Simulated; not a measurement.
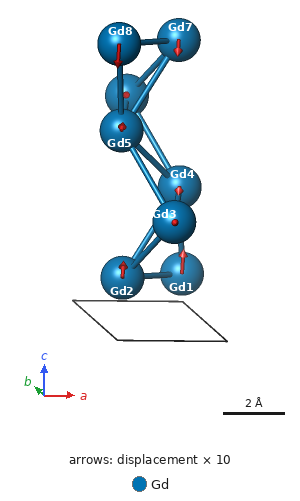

A relaxation of a slab of composition Gd (cut from the P6_3/mmc phase). The starting structure is drawn; red arrows show the displacements, 10 times their true length.

The picture is a ball-and-stick view of the cell of the calculation, outlined in the plane, without the vacuum, seen slightly off an axis.

The slab is the (1 0 1) face of Gd.

Method: DFT PBE+U, scalar-relativistic, plane waves, PAW.

Input
```yaml
crystal:
  lattice:
    - [3.6515676241, 0.0, 0.0]
    - [-1.8257838121, 6.6525383115, 0.0]
    - [0.0, 0.0, 23.81032732]
  atoms:
    - { symbol: Gd, position: [0.978568249, 0.957136498, 0.3149893699], spin: 8.24 }
    - { symbol: Gd, position: [0.2473988398, 0.4947976795, 0.3344641731], spin: 8.24 }
    - { symbol: Gd, position: [0.5915517934, 0.1831035868, 0.4318381889], spin: 8.24 }
    - { symbol: Gd, position: [0.8603823841, 0.7207647683, 0.4513129921], spin: 8.24 }
    - { symbol: Gd, position: [0.2045353378, 0.4090706756, 0.5486870079], spin: 8.24 }
    - { symbol: Gd, position: [0.4733659285, 0.9467318571, 0.5681618111], spin: 8.24 }
    - { symbol: Gd, position: [0.8175188822, 0.6350377644, 0.6655358269], spin: 8.24 }
    - { symbol: Gd, position: [0.0863494729, 0.1726989458, 0.6850106301], spin: 8.24 }
basis:
  ecutwfc: 420
kpoints:
  mp_grid: { grid: [8, 4, 1] }
hamiltonian:
  xc: pbe
  hubbard: { sites: [{ species: Gd, l: f, u_eff: 6.0 }] }
scf:
  occupations: { method: gaussian, width: 0.1 }
  lower_state_search: "off"
output:
  forces: true
  eigenvalues: true
  populations: true
  write_density: true
  write_potential: true
  elf: true
  volumetric_format: npy
magnetization:
  spin_polarized: true
relax:
  adjacent_minimum: "off"
  f_tol: 0.02
  max_steps: 60
efield:
  axis: 3
  dipole_correction: true
  ramp_width: 0.04
checkpoint:
  read: start.run
  write: ck
  compress: false
  write_wavefunctions: false
  write_every: 100000
```

Run as
```bash
dft run input.yaml --threads 4 --pin off --max-ram 10240MiB --backend cpu --events-out ev --progress --plain --runs-dir out
```

### Describe the change and its energy.

Over 2 geometry steps the energy falls by 37.5 meV per cell of the calculation. Largest force component: 0.19 eV/Å at the start, 0.011 eV/Å at the end. The largest moves relative to the structure's centre, 0.087 Å, are those of Gd1 and Gd8. Gd1 goes along the normal (+c). The cell doesn't change. Among the contacts that change: Gd2–Gd4 3.652 → 3.562 Å, Gd1–Gd4 3.607 → 3.521 Å, Gd1–Gd3 3.652 → 3.577 Å, Gd1–Gd2 3.607 → 3.553 Å.

The PBE+U relaxation behind this (8 atoms in its input) took 5.8 min of wall time on 4 threads of Arm Neoverse V2, with a peak memory of 3.1 GiB. The host was shared, and the program was a development build.
